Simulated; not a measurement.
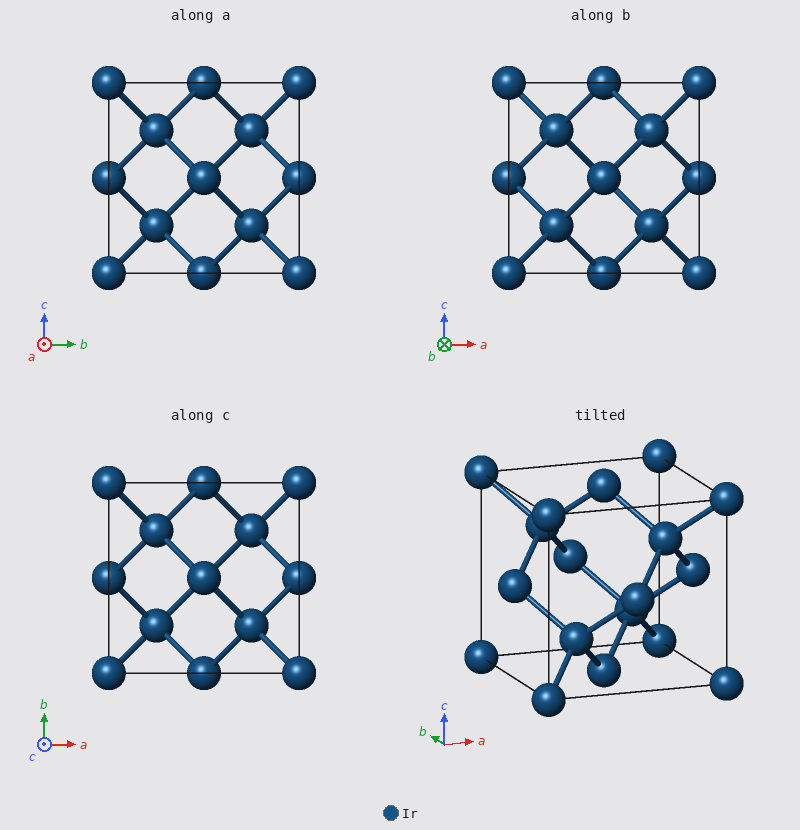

An orthographic ball-and-stick view of the structure, along the a axis, along the b axis, along the c axis and slightly off an axis. The frame is the conventional unit cell; atoms at its boundary are shown with their periodic copies.

Lattice parameters: a = 5.5688 Å, b = 5.5688 Å, c = 5.5688 Å, α = 90.000°, β = 90.000°, γ = 90.000°.

> Give the atomic positions as a CIF in P1 with every atom of the cell.

```cif
data_structure
_symmetry_space_group_name_H-M 'P 1'
_symmetry_Int_Tables_number 1
_cell_length_a 5.5688
_cell_length_b 5.5688
_cell_length_c 5.5688
_cell_angle_alpha 90.000
_cell_angle_beta 90.000
_cell_angle_gamma 90.000
_cell_volume 172.70
loop_
_atom_site_label
_atom_site_type_symbol
_atom_site_fract_x
_atom_site_fract_y
_atom_site_fract_z
_atom_site_occupancy
Ir1 Ir 0.7500 0.7500 0.2500 1
Ir2 Ir 0.0000 0.5000 0.5000 1
Ir3 Ir 0.7500 0.2500 0.7500 1
Ir4 Ir 0.0000 0.0000 0.0000 1
Ir5 Ir 0.2500 0.7500 0.7500 1
Ir6 Ir 0.5000 0.5000 0.0000 1
Ir7 Ir 0.2500 0.2500 0.2500 1
Ir8 Ir 0.5000 0.0000 0.5000 1
```

The initial geometry was a structure type filled with this element by a generator (whether the element takes this form wasn't checked). Earlier steps of the study may have refined or changed the cell and positions. It went into a calculation with the program.

A run of the calculation behind this (2 atoms in its input) took 5.8 s on 2 threads of Arm Neoverse V2, with a peak memory of 0.43 GiB. Launch command: `dft run input.yaml --threads 2 --pin off --max-ram 6144MiB --backend cpu --events-out ev --progress --plain --runs-dir out`. The host was shared, and the program was a development build.
